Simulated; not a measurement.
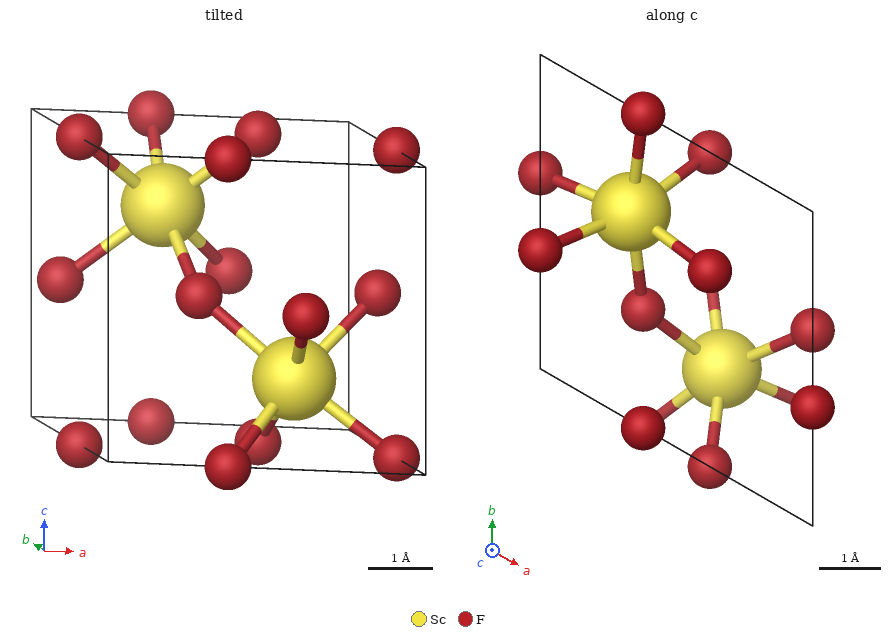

This ball-and-stick model is shown slightly off an axis and along the c axis. The frame is the conventional unit cell; atoms at its boundary are shown with their periodic copies. Cell: a = 5.21 Å, b = 5.21 Å, c = 4.89 Å, α = 90.00°, β = 90.00°, γ = 120.00°.

The cell started as a structure type filled with these elements by a generator (whether the compound takes this form wasn't checked). Earlier steps of the study may have refined or changed the cell and positions. It went into a calculation with the program.

### In words:

The solid is ScF₃. Its lattice is primitive hexagonal, its space group P6_322 (No. 182). Counting shared atoms by their share gives 2 Sc, 6 F, or 8 atoms. Each Sc has six F in a distorted octahedral arrangement at about 2.0 Å. The neighbours of F are two Sc in a bent arrangement at about 2.0 Å. The bonds build a three-dimensional framework.

The calculation used DFT PBE, scalar-relativistic, plane waves, PAW, with plane-wave cutoff 420 eV, Brillouin-zone sampling on a 6×6×6 mesh, Gaussian smearing of 0.02 eV, no spin polarisation.

### Classify it as metallic or gapped, with the value.

An insulator at this level, with a gap of 6.35 eV, indirect.

### State the Bader charges by element.

Sc +2.22 e; F -0.74 e.

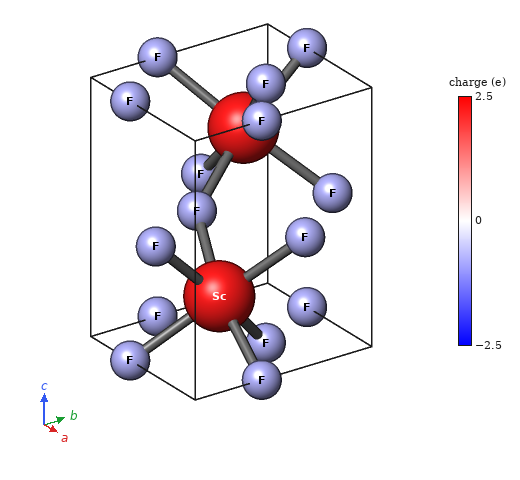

The atoms coloured by those charges. The run's cell of 8 atoms is drawn.

### Is the structure relaxed at this level of theory?

Yes. All forces vanish to within 0.01 eV/Å. The pressure is 0.0 GPa, close to zero.

Time and hardware: the PBE single point behind this (8 atoms in its input) took 2.3 min of wall time on one thread of Arm Neoverse V1, with a peak memory of 0.62 GiB. Launch command: `dft run input.yaml --threads 1 --pin off --max-ram 2560MiB --backend cpu --events-out ev --progress --plain --runs-dir out`. The host was shared, so the time is rough. The program was a development build.
